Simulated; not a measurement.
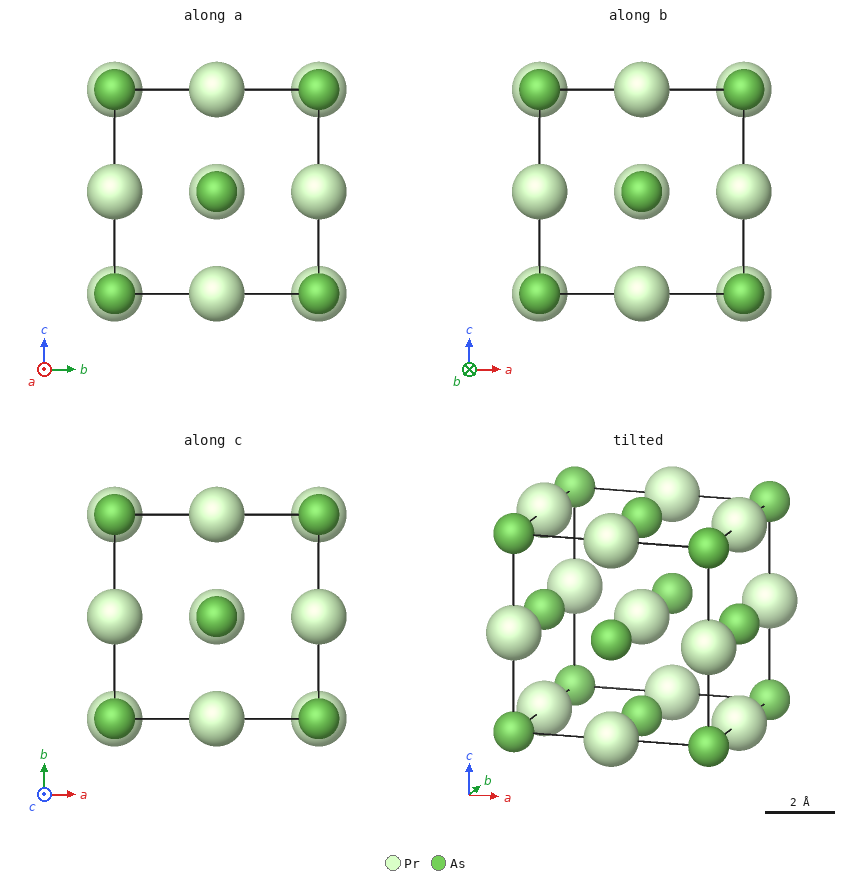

An orthographic spheres-only view of the structure, along the a axis, along the b axis, along the c axis and slightly off an axis. The outline marks the conventional unit cell.

Lattice parameters: a = 5.987 Å, b = 5.987 Å, c = 5.987 Å, α = 90.00°, β = 90.00°, γ = 90.00°. Put a along x and b in the xy plane.

Write down what is shown as a POSCAR file.

Answer.
```
Pr As
1.0
     5.987    0.000    0.000
     0.000    5.987    0.000
     0.000    0.000    5.987
Pr As
4 4
Direct
  0.5000 0.0000 0.0000
  0.5000 0.5000 0.5000
  0.0000 0.0000 0.5000
  0.0000 0.5000 0.0000
  0.0000 0.0000 0.0000
  0.0000 0.5000 0.5000
  0.5000 0.0000 0.5000
  0.5000 0.5000 0.0000
```

The structure comes from a structure type known for this compound. The cell was then strained or its atoms displaced on purpose. It was run through an electronic-structure code as a DFT input.

The PBEsol single point behind this (2 atoms in its input) took 11 s on 4 threads of Arm Neoverse N1, with a peak memory of 0.45 GiB. The host was shared, so the time is rough. The program was a development build.
